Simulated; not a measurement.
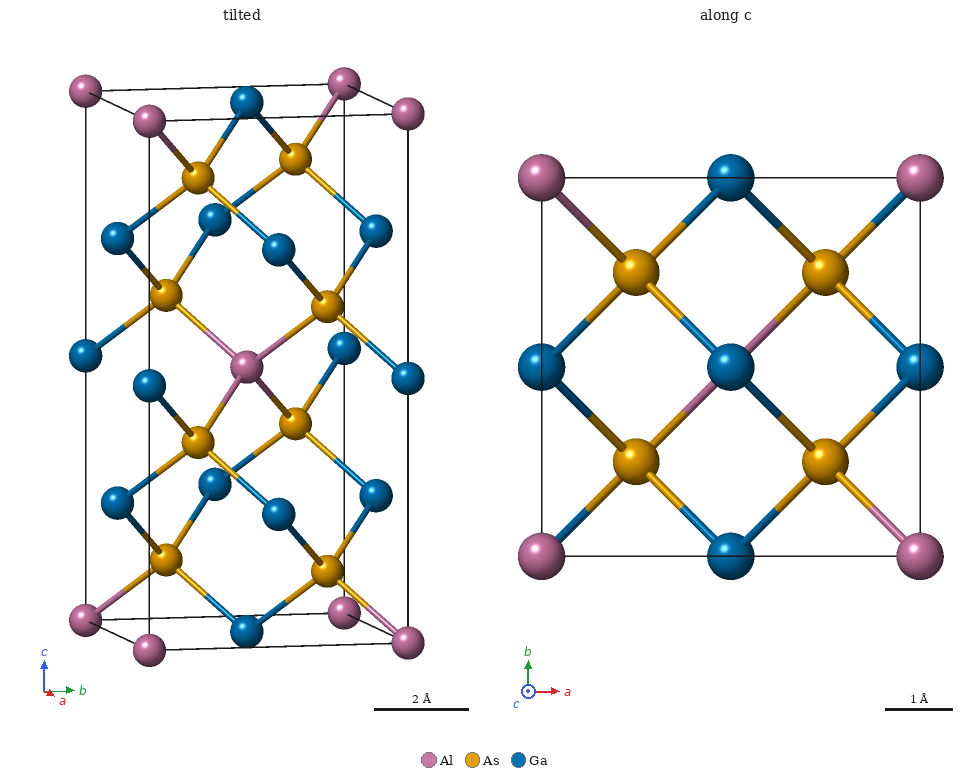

Crystal structure, ball-and-stick style, seen slightly off an axis and along the c axis. Atoms at the boundary of the conventional unit cell (the box) are drawn once for each face, edge or corner they touch.

AlGa3As4, space group I-42m (No. 121), a = 5.670 Å, b = 5.670 Å, c = 11.341 Å, α = 90.00°, β = 90.00°, γ = 90.00°. The starting point was a structure type filled with these elements by a generator (whether the compound takes this form wasn't checked). Earlier steps of the study, as a rule a relaxation of our own, may have changed the cell and positions, so they can lie some per cent off the listed ones. It was run through an electronic-structure code as a DFT input.

This one geometry was computed with an electronic-structure code (DFT, plane waves, PAW) at five levels of theory: HSE06, PBE with spin-orbit coupling, PBE, r2SCAN and PBE0. It was relaxed beforehand with r2SCAN.

Which level gives the highest pressure at this volume, and what does that say about its equilibrium volume?

Answer. Highest: PBE with spin-orbit coupling (2.5 GPa) and PBE (2.5 GPa), which points to the largest equilibrium volume. Lowest, with the smallest volume: HSE06 (0.5 GPa), r2SCAN (0.0 GPa) and PBE0 (0.3 GPa). Levels within 0.5 GPa of each other can't be told apart.

How does the band gap change with the level of theory?

Answer. PBE with spin-orbit coupling: a gap of 0.72 eV, direct; PBE: a gap of 0.83 eV, direct; r2SCAN: a gap of 1.34 eV, direct; HSE06: a gap of 1.70 eV, direct; PBE0: a gap of 2.29 eV, direct.

Collect the results in a table.

Answer.
| level | cutoff (eV) | k-mesh of the run's cell | gap (eV) | pressure (GPa) |
| --- | --- | --- | --- | --- |
| HSE06 | 420 | 4×4×4 | 1.70 | 0.5 |
| PBE with spin-orbit coupling | 420 | 6×6×6 | 0.72 | 2.5 |
| PBE | 420 | 6×6×6 | 0.83 | 2.5 |
| r2SCAN | 500 | 6×6×6 | 1.34 | 0.0 |
| PBE0 | 420 | 4×4×4 | 2.29 | 0.3 |

Gaps are taken on the k-mesh, the band path or extra points of each run.

Cost: 5 timed runs behind this (inputs of 8 atoms) took 7.3 s to 1.9 min of wall time each (median 34 s), on 4 threads of Intel Xeon 6975P-C (Granite Rapids). Among them: PBE band structure, 7.3 s; r2SCAN single point, 8.4 s; PBE0 single point, 1.9 min; HSE06 single point, 1.9 min. Launch command: `dft run input.yaml --threads 4 --pin off --max-ram 6451MiB --backend cpu --events-out ev --progress --plain --runs-dir out`. This isn't a like-for-like benchmark. The hosts were shared, so the times are rough. The program was a development build.
